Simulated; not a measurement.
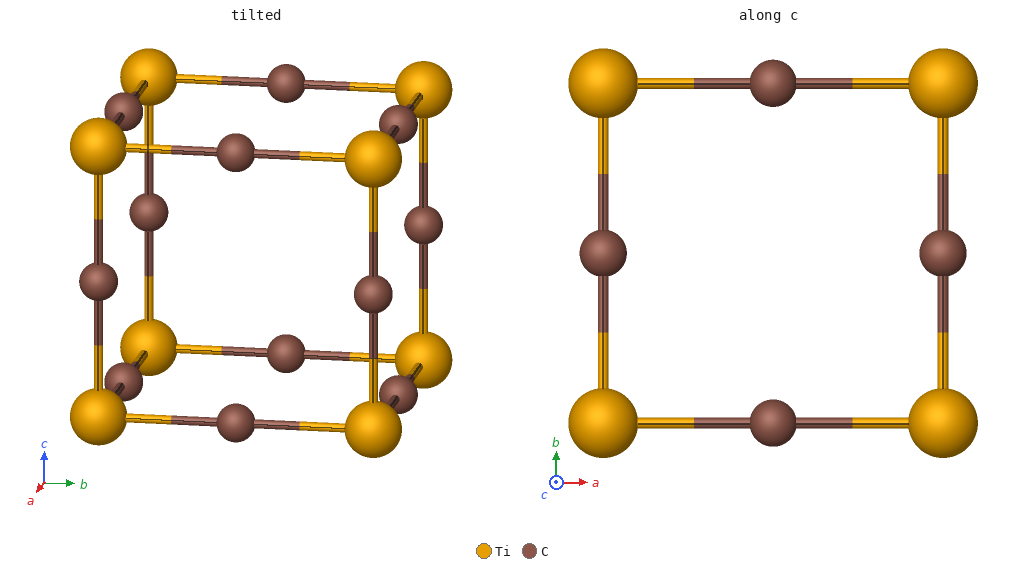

Drawn in the ball-and-stick manner and seen slightly off an axis and along the c axis. The conventional unit cell is drawn as a box. Cell: a = 4.05 Å, b = 4.05 Å, c = 4.05 Å, α = 90.00°, β = 90.00°, γ = 90.00°.

The initial geometry was a random cell made by a generator, so it need not be a real form of the compound. Earlier steps of the study may have refined or changed the cell and positions. A calculation with the program used it as input.

> Notes on the structure:

It has the composition TiC$_{3}$. The structure has Pm-3m (No. 221) symmetry and a primitive cubic lattice. Among the common structure types it is ReO₃ type. Cell content 1 Ti, 3 C; Z = 1. About every Ti there are six C in an octahedral arrangement at about 2.0 Å. The C atoms are each bonded to two Ti in a linear arrangement at about 2.0 Å. The bonds build a three-dimensional framework.

All computed values are from the program, DFT PBE, scalar-relativistic, plane waves, PAW. Settings: cutoff 420 eV, Brillouin-zone sampling on a 12×12×12 mesh, Gaussian smearing of 0.1 eV, no spin polarisation.

> How large a gap does the method give, if there is one?

No gap: in this calculation bands cross the Fermi level.

> What charge does Bader's analysis assign to each element?

Ti +1.62 e; C -0.54 e.

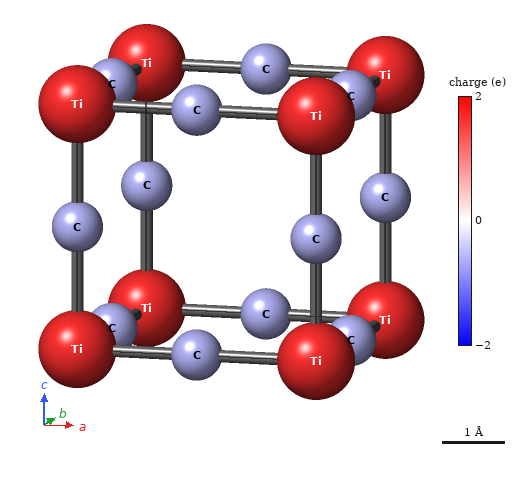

The atoms coloured by those charges. The run's cell of 4 atoms is drawn.

> Can this geometry be taken as optimised?

Yes. All forces vanish to within 0.01 eV/Å. The pressure is 0.0 GPa, close to zero.

The PBE single point behind this (4 atoms in its input) needed 60 s of wall time on one thread of Intel Xeon at 2.7 GHz, with a peak memory of 0.42 GiB. Launch command: `dft run input.yaml --threads 1 --pin off --max-ram 2560MiB --backend cpu --events-out ev --progress --plain --runs-dir out`. The host was shared, so the time is rough. The program was a development build.
